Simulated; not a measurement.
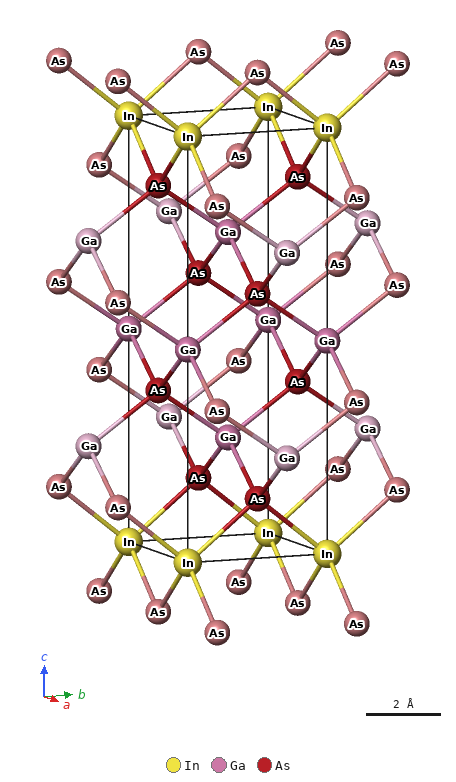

Figure 1. The input geometry (ball-and-stick view of the cell of the calculation, seen slightly off an axis; neighbours outside the cell are drawn fainter). An atom can appear more than once, as a periodic image. Near neighbours in the periodic cell (some may lie outside the picture): In has 4 As at 2.64 Å; Ga has 4 As at 2.50 to 2.51 Å; As has 4 Ga at 2.51 Å; As has 2 Ga at 2.50 Å and 2 In at 2.64 Å.

# Run report: InGa$_{3}$As$_{4}$, band-structure calculation

InGa$_{3}$As$_{4}$ (P-4m2, 8 atoms in the cell), computed with DFT PBE, scalar-relativistic, plane waves, PAW, no spin polarisation.

The structure was made by a generator, so it may or may not be a known phase.

**The program's output**
```
scf.n_extra_bands = 20 over 56 filled bands (N_el = 112.0): the run solves 76 bands
Engine: dft, aarch64-unknown-linux-gnu
Pseudopotentials: kind: paw
Pseudopotential: In, paw, valence charge 13, recommended cutoff 420 eV (normal), In.paw
Pseudopotential: Ga, paw, valence charge 13, recommended cutoff 420 eV (normal), Ga.paw
Pseudopotential: As, paw, valence charge 15, recommended cutoff 420 eV (normal), As.paw
Functional definition: PBE
  parameter kappa = 0.804
  parameter beta = 0.06672455060314922
  exchange = pbe_x(kappa = kappa, mu = beta*pi^2/3)
  correlation = pbe_c(beta = beta)
Crystal: 8 atoms, lattice volume = 200.996 Å³
Basis set: ecut = 420 eV, 3895 PW (Γ), exchange–correlation on 60×60×160 points (8 copies of the dense FFT grid, shifted against one another)
Bands: 76, of which v1, the nominal top of the filled ones, is band 56 counted from 1 (55 counted from 0)
Symmetry: 8 space group operations
Space group: P-4m2 (ITA 115), of the structure as read, at distance tolerance 5.9e-5 Å
k-points: 63 of 400 (time reversal used)
Non-local potential: In, projectors of the file, l = 0: 2, l = 1: 2, l = 2: 2, l = 3: 2
Non-local potential: Ga, projectors of the file, l = 0: 2, l = 1: 2, l = 2: 3, l = 3: 1
Non-local potential: As, projectors of the file, l = 0: 2, l = 1: 2, l = 2: 3, l = 3: 1
PAW form: soft (Blöchl's): semilocal exchange-correlation on the pseudo side does not see the compensation charge
PAW one-centre angular grid: In, 590 points (default); XC on 64 Gauss nodes
PAW one-centre angular grid: Ga, 590 points (default); XC on 64 Gauss nodes
PAW one-centre angular grid: As, 590 points (default); XC on 64 Gauss nodes
Initial density: superposition of atomic densities (neutral atoms: chi_scale 0, normalization atom), corrected by the library's trained network
Initial wavefunctions: pseudopotential atomic-orbital guess
Functional: x = pbe(κ = 0.804, μ = 0.2195149727645171), c = pbe(β = 0.06672455060314922)
SCF iter   1: F=—  HF=-36373.939234 eV  |F-HF|=—  |Δ(HF+E_count)|=         —  Δρ=1.98e-3  dr2=1.57e-2  ethr=1.77e-3  ⟨swp⟩=5.3  Hψ=17537  notcnv=0  defer=185
preconditioner: auto → Resta (q_TF=auto, 2.475 Å⁻¹)  ε∞=3.0  [insulator: Δε(μ)=0.648 eV  Ē_g=15.846 eV  σ=0.100 eV  W_gap=0.76  n_scr=56 (ndim 8)  ℏωp=22.2 eV  f_vac=0.105  D(μ)=0.11/eV (n_scr^D=0)  ε∞_Penn≈3.0]
SCF iter   2: F=—  HF=-36373.932677 eV  |F-HF|=—  |Δ(HF+E_count)|=   6.56e-3  Δρ=1.11e-3  dr2=3.36e-3  ethr=1.40e-5  ⟨swp⟩=2.0  Hψ=6922  notcnv=0  defer=244
SCF iter   3: F=—  HF=-36373.932157 eV  |F-HF|=—  |Δ(HF+E_count)|=   5.20e-4  Δρ=4.51e-4  dr2=7.15e-4  ethr=3.00e-6  ⟨swp⟩=2.0  Hψ=6160  notcnv=0  defer=244
SCF iter   4: F=—  HF=-36373.932189 eV  |F-HF|=—  |Δ(HF+E_count)|=   3.25e-5  Δρ=1.90e-4  dr2=1.18e-4  ethr=6.38e-7  ⟨swp⟩=2.0  Hψ=6160  notcnv=0  defer=244
SCF iter   5: F=—  HF=-36373.932260 eV  |F-HF|=—  |Δ(HF+E_count)|=   7.10e-5  Δρ=7.20e-5  dr2=1.89e-5  ethr=1.06e-7  ⟨swp⟩=2.0  Hψ=5215  notcnv=0  defer=244
SCF iter   6: F=—  HF=-36373.932285 eV  |F-HF|=—  |Δ(HF+E_count)|=   2.48e-5  Δρ=2.79e-5  dr2=4.63e-6  ethr=1.69e-8  ⟨swp⟩=2.0  Hψ=6160  notcnv=0  defer=244
SCF iter   7: F=—  HF=-36373.932286 eV  |F-HF|=—  |Δ(HF+E_count)|=   1.03e-6  Δρ=1.13e-5  dr2=5.45e-7  ethr=4.14e-9  ⟨swp⟩=2.0  Hψ=6160  notcnv=0  defer=244
SCF iter   8: F=-36373.932287 eV  HF=-36373.932287 eV  |F-HF|=2.06e-8  |Δ(HF+E_count)|=   6.35e-7  Δρ=3.32e-6  dr2=2.75e-8  ethr=8.93e-11  ⟨swp⟩=13.9  Hψ=36917  notcnv=0
SCF 1 converged in 8 iterations: F = -36373.932287 eV  dr2 = 2.75e-8
  greatest PAW one-centre occupation: 0.999 electrons in one spin orbital (limit 2), on the As atom at site 7 (counted from 0), in its partial waves of l = 2
```

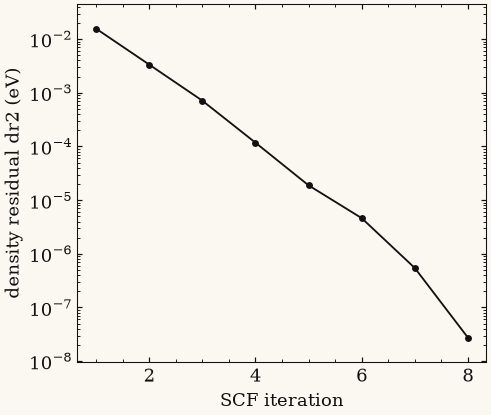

Figure 2. Convergence of the self-consistent field: density residual dr2 against the SCF iteration. The residual falls at every step.

```
NSCF: frozen V_eff on 129 k-points
NSCF: frozen V_eff on 84 k-points
SCF converged after 8 iterations
Free energy (F): -36373.932287 eV
Harris-Foulkes:  -36373.932287 eV  (|F-HF|=2.06e-8)
Internal energy: -36373.931736 eV  (E = F + TS)
E sigma→0 (E₀):  -36373.932011 eV
Entropy (-TS):   -0.000551 eV (-0.069 meV/atom)
Fermi energy:    7.498530 eV
--- Per-component energies (eV) ---
  E_band       = -1314.733251
  E_kinetic    = 999.740843
  E_local      = -15451.452304  (includes V_loc(G=0)·N_el)
  E_nonlocal   = -1040.645875
  E_hartree    = 7688.560950
  E_xc         = -737.226279
  E_vxc        = -587.395130  (∫ρ·V_xc dr)
  E_paw        = -17464.038690  (= ΣΔE_a)
  E_vpaw       = -612.099061  (= ΣTr[D̂ρ^β])
  E_aug_tail   = -0.000297  (compensation charges beyond the density's cutoff)
  E_ewald      = -10368.870085
  E_smearing   = -0.000551  (= −TS)
  E_closure    = -0.000000  (closes the sum)
  Σ components = -36373.932287   (vs F -36373.932287, Δ=0.00e0)
--- Forces (eV/Å), atoms counted from 1 ---
  atom   1  In    -0.00000000     0.00000000     0.00000000
  atom   2  Ga    -0.00000000     0.00000000    -0.00005358
  atom   3  Ga    -0.00000000     0.00000000     0.00000000
  atom   4  Ga    -0.00000000     0.00000000     0.00005358
  atom   5  As     0.00000000     0.00000000     0.00064825
  atom   6  As     0.00000000     0.00000000    -0.00064825
  atom   7  As     0.00000000     0.00000000     0.00075353
  atom   8  As     0.00000000     0.00000000    -0.00075353
  max |Σ_I F_I| component: 7.59e-18 eV/Å
--- Stress (GPa, compression-positive) ---
       -0.007325       0.000000      -0.000000
        0.000000      -0.007325       0.000000
       -0.000000       0.000000      -0.002712
  P = ⅓ Tr σ = -0.0058 GPa (-0.058 kbar)
--- Band table (eV; the first three rows and the last of 63) ---
  k-point 0: bands = ["-27.6882", "-27.6879", "-27.6849", "-27.6849", "-27.6841", "-27.6841", "-27.6800", "-27.6796", "-27.6775", "-27.6772", "-27.5953", "-27.5953", "-27.5914", "-27.5914", "-27.5858", "-27.5858", "-27.5791", "-27.5789", "-27.5770", "-27.5769", "-7.3754", "-7.3525", "-7.3079", "-7.2972", "-7.2972", "-7.2880", "-7.2880", "-7.2623", "-7.2623", "-7.2586", "-7.2554", "-7.2345", "-7.2344", "-7.2337", "-7.2140", "-6.9903", "-6.8482", "-6.8482", "-6.7868", "-6.7800", "-4.7615", "-3.9995", "-3.8001", "-2.5922", "1.0738", "3.3993", "3.4442", "4.9482", "4.9482", "5.7535", "5.7535", "6.1012", "6.1012", "7.2984", "7.3439", "7.4485", "7.4485", "8.9267", "9.0108", "9.5091", "9.6423", "10.3249", "10.5629", "11.1904", "11.1904", "11.2295", "13.6452", "13.6452", "13.8492", "13.8492", "14.0873", "14.7496", "14.8481", "16.8841", "16.8841", "17.1736"]
  k-point 1: bands = ["-27.6883", "-27.6879", "-27.6849", "-27.6849", "-27.6841", "-27.6841", "-27.6800", "-27.6796", "-27.6775", "-27.6772", "-27.5953", "-27.5953", "-27.5914", "-27.5914", "-27.5858", "-27.5858", "-27.5791", "-27.5789", "-27.5770", "-27.5769", "-7.3747", "-7.3537", "-7.3072", "-7.2970", "-7.2970", "-7.2883", "-7.2883", "-7.2623", "-7.2623", "-7.2585", "-7.2555", "-7.2345", "-7.2344", "-7.2337", "-7.2140", "-6.9905", "-6.8482", "-6.8482", "-6.7868", "-6.7800", "-4.7161", "-4.2430", "-3.4898", "-2.7330", "1.2816", "2.5684", "4.3430", "4.9923", "4.9923", "5.5342", "5.5342", "6.3075", "6.3963", "6.3963", "7.2916", "7.2916", "8.3091", "8.8918", "9.0117", "9.5269", "9.7090", "10.2677", "10.3504", "11.0369", "11.4229", "11.4229", "12.8350", "12.8350", "14.3335", "14.7066", "14.7066", "15.0152", "15.2955", "16.4495", "16.4989", "16.4989"]
  k-point 2: bands = ["-27.6883", "-27.6879", "-27.6849", "-27.6849", "-27.6841", "-27.6841", "-27.6800", "-27.6796", "-27.6775", "-27.6772", "-27.5953", "-27.5953", "-27.5914", "-27.5914", "-27.5858", "-27.5858", "-27.5791", "-27.5789", "-27.5770", "-27.5769", "-7.3739", "-7.3551", "-7.3066", "-7.2968", "-7.2968", "-7.2886", "-7.2886", "-7.2622", "-7.2622", "-7.2583", "-7.2556", "-7.2345", "-7.2344", "-7.2337", "-7.2140", "-6.9907", "-6.8482", "-6.8482", "-6.7867", "-6.7800", "-4.6394", "-4.4123", "-3.1231", "-3.0345", "1.7816", "1.8693", "5.0597", "5.0597", "5.2917", "5.3270", "5.3715", "5.3715", "6.7251", "6.7251", "7.0230", "7.0230", "8.8965", "8.9040", "9.1069", "9.3614", "9.7599", "9.9318", "10.5221", "10.6989", "11.9454", "11.9454", "12.1098", "12.1098", "14.8285", "15.3985", "15.5701", "15.5701", "15.7512", "15.7512", "15.7937", "16.0440"]
  k-point 62: bands = ["-27.6867", "-27.6867", "-27.6854", "-27.6852", "-27.6846", "-27.6840", "-27.6802", "-27.6802", "-27.6768", "-27.6768", "-27.5958", "-27.5954", "-27.5905", "-27.5905", "-27.5862", "-27.5858", "-27.5780", "-27.5780", "-27.5773", "-27.5773", "-7.3781", "-7.3781", "-7.3483", "-7.3483", "-7.2686", "-7.2674", "-7.2623", "-7.2623", "-7.2539", "-7.2522", "-7.2468", "-7.2434", "-7.2425", "-7.2258", "-7.2221", "-6.9389", "-6.9389", "-6.8221", "-6.8100", "-6.7570", "-2.6689", "-2.6689", "-2.4610", "-2.4610", "0.8795", "0.9124", "0.9327", "1.9445", "4.4771", "4.5694", "4.6352", "4.6352", "4.6839", "4.7118", "4.7464", "4.7464", "9.9077", "9.9077", "9.9886", "10.0227", "10.0227", "10.0628", "10.2089", "10.2914", "14.8690", "14.8690", "15.0882", "15.1601", "15.1601", "15.2611", "15.3338", "15.4462", "17.3465", "17.5091", "17.5289", "18.2314"]
--- Löwdin populations: 8 sites ---
  site symbol       q [e]
     0     In     12.7247
     1     Ga     12.9350
     2     Ga     12.9440
     3     Ga     12.9350
     4     As     15.0164
     5     As     15.0164
     6     As     15.1363
     7     As     15.1363
  spilling = 0.001393 (of n_electrons = 112.000000)
--- Bader charges: 8 sites ---
  site symbol  charge [e]  shift [e]
     0     In      0.7275     0.0021
     1     Ga      0.6748     0.0002
     2     Ga      0.6647     0.0002
     3     Ga      0.6748     0.0002
     4     As     -0.6626     0.0002
     5     As     -0.6626     0.0002
     6     As     -0.7083     0.0011
     7     As     -0.7083     0.0011
  estimated error of the sums over rays = 4.1e-4 e
```

**File bader_charges.tsv**
```
# site	symbol	x_ang	y_ang	z_ang	partial_charge_e	electrons	volume_ang3	relative_density_drop	shared_charge_e	partial_wave_shift_e
# quadrature_error_electrons = 4.1e-4
0	In	0.0000	0.0000	0.0000	0.72755	48.27245	24.10	-	0.72755	0.00211
1	Ga	2.0670	2.0670	3.0466	0.67481	30.32519	18.32	-	0.67481	0.00020
2	Ga	0.0000	0.0000	5.8803	0.66467	30.33533	18.38	-	0.66467	0.00023
3	Ga	2.0670	2.0670	8.7139	0.67479	30.32521	18.32	-	0.67479	0.00020
4	As	2.0670	0.0000	4.4642	-0.66262	33.66262	30.00	-	-0.66262	0.00023
5	As	0.0000	2.0670	7.2964	-0.66261	33.66261	30.00	-	-0.66261	0.00023
6	As	2.0670	0.0000	10.1175	-0.70828	33.70828	30.93	-	-0.70828	0.00113
7	As	0.0000	2.0670	1.6431	-0.70830	33.70830	30.93	-	-0.70830	0.00113
```

**File populations.tsv**
```
# site	symbol	l	j	q
# orbitals = lowdin
# n_electrons = 112.000000
# spilling = 0.001393
0	In	0_5S	-	1.092851
0	In	1_5P	-	1.649183
0	In	2_4D	-	9.982647
1	Ga	0_4S	-	1.159930
1	Ga	1_4P	-	1.785744
1	Ga	2_3D	-	9.989307
2	Ga	0_4S	-	1.163526
2	Ga	1_4P	-	1.791263
2	Ga	2_3D	-	9.989251
3	Ga	0_4S	-	1.159930
3	Ga	1_4P	-	1.785744
3	Ga	2_3D	-	9.989307
4	As	0_4S	-	1.503970
4	As	1_4P	-	3.515182
4	As	2_3D	-	9.997206
5	As	0_4S	-	1.503970
5	As	1_4P	-	3.515182
5	As	2_3D	-	9.997206
6	As	0_4S	-	1.517586
6	As	1_4P	-	3.621359
6	As	2_3D	-	9.997323
7	As	0_4S	-	1.517586
7	As	1_4P	-	3.621359
7	As	2_3D	-	9.997323
```

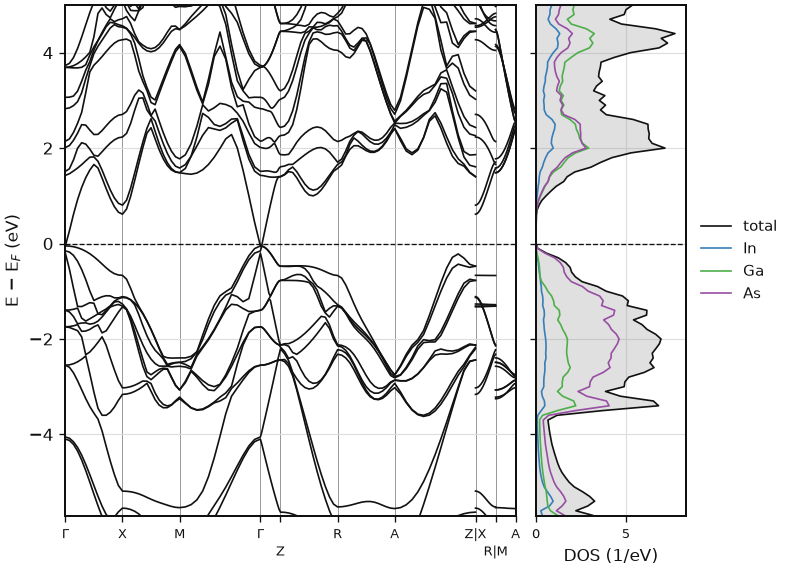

Figure 3. Band structure along Γ–X–M–Γ–Z–R–A–Z|X–R|M–A and density of states (projected on Löwdin-orthogonalised atomic shells), with energies from the Fermi level. Few states lie at the Fermi level: a semimetal, or a gap closed by the functional.

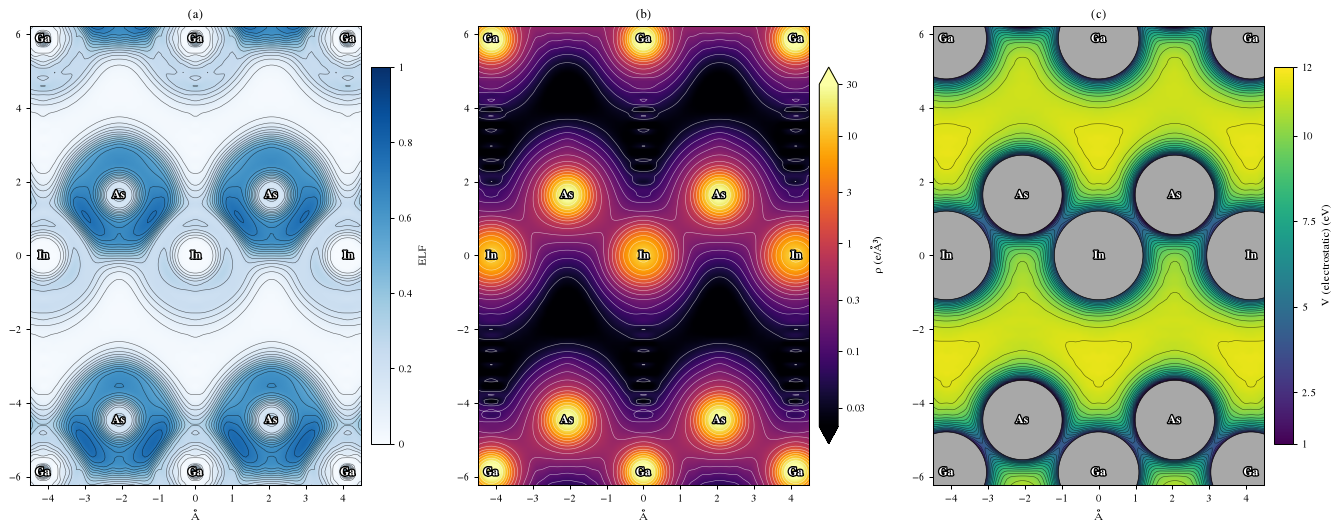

Figure 4. (a) electron localisation function; (b) valence charge density (pseudo); (c) electrostatic potential energy of an electron on the (100) plane of the conventional cell. Grey discs, where drawn, cover atomic cores. Atoms in the plane: In, Ga and As. The density dies away to nearly zero in the voids. Outside the cores the potential energy rises away from the atoms and is highest about 2.4 Å from the nearest atoms; outside the discs it spans about 10 eV, and its zero is arbitrary. The plotted fields are those of the smooth pseudo-waves, so they aren't physical inside the PAW spheres.

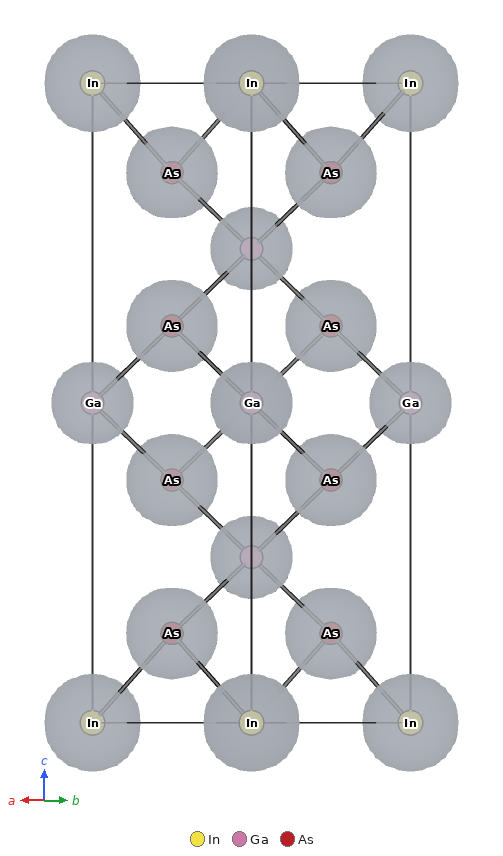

Figure 5. Isosurface of the valence pseudo-density at 0.8 e/Å³ (grey), seen along [110]. Sticks mark near contacts. The outline is the cell set on symmetry axes. At this value the density breaks into separate islands; it holds about 70 % of the electrons treated as valence (semicore included). It is pinched off along the Ga–As (2.50 Å) and In–As (2.64 Å) contacts. On the grid the lowest density along these lines, outside the cores, is 0.44 e/Å³ (Ga–As, 2.50 Å) and 0.4 e/Å³ (In–As, 2.64 Å).

The run was set up as follows.

**Input file**
```yaml
crystal:
  lattice:
    - [4.1340901, 0.0, 0.0]
    - [0.0, 4.1340901, 0.0]
    - [0.0, 0.0, 11.7605484]
  atoms:
    - { symbol: In, position: [0.0, 0.0, 0.0] }
    - { symbol: Ga, position: [0.5, 0.5, 0.259053] }
    - { symbol: Ga, position: [0.0, 0.0, 0.5] }
    - { symbol: Ga, position: [0.5, 0.5, 0.740947] }
    - { symbol: As, position: [0.5, 0.0, 0.379589] }
    - { symbol: As, position: [0.0, 0.5, 0.620411] }
    - { symbol: As, position: [0.5, 0.0, 0.860291] }
    - { symbol: As, position: [0.0, 0.5, 0.139709] }
basis:
  ecutwfc: 420
kpoints:
  mp_grid: { grid: [10, 10, 4] }
  band_path:
    path:
      - [[0.0, 0.0, 0.0], [0.0, 0.5, 0.0], [0.5, 0.5, 0.0], [0.0, 0.0, 0.0], [0.0, 0.0, 0.5], [0.0, 0.5, 0.5], [0.5, 0.5, 0.5], [0.0, 0.0, 0.5]]
      - [[0.0, 0.5, 0.0], [0.0, 0.5, 0.5]]
      - [[0.5, 0.5, 0.0], [0.5, 0.5, 0.5]]
    npoints: 14
hamiltonian:
  xc: pbe
scf:
  occupations: { method: gaussian, width: 0.1 }
  n_extra_bands: 20
output:
  forces: true
  stress: true
  eigenvalues: true
  populations: true
  dos: { projected: true, de: 0.02, nscf_kmesh: { grid: [12, 12, 5] } }
  bader: true
  write_density: true
  write_potential: true
  elf: true
  volumetric_format: npy
```

Launched with:
```bash
dft run input.yaml --threads 4 --pin off --max-ram 8192MiB --backend cpu --events-out ev --progress --plain --runs-dir out
```

**Key numbers**

- outcome: converged
- space group (tolerance 0.01 Å): P-4m2 (115)
- electrons treated: 112
- free energy: −36373.9323 eV
- Fermi energy: 7.499 eV
- gap on the k-point mesh: none (metallic)
- pressure: −0.01 GPa
- largest force (length of the vector): 0.001 eV/Å
- hardware: 4 threads of Arm Neoverse V2, 24 GiB of memory available, shared host
- wall time: 1.9 min (CPU time 7.7 min)
- peak memory: 1.6 GiB
